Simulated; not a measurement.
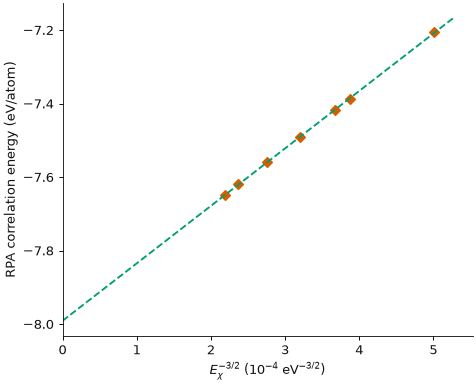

RPA correlation energy at response cutoffs from 158 to 275 eV.
The run: C (P-1, 2 atoms in the cell), by RPA correlation and exact exchange on PBE orbitals, hard PAW set made for 700 eV; 73 empty bands, 2×2×2 k-mesh.

> Extrapolate to the basis limit.

About −7.99 eV per atom by a fit through all points (−8.01 from the last two alone), at the number of bands used. The largest cutoff gives −7.65, so about 340 meV per atom (4.3 %) is still missing. The error falls as the cutoff to the power −3/2, which is why the points lie on a line here.
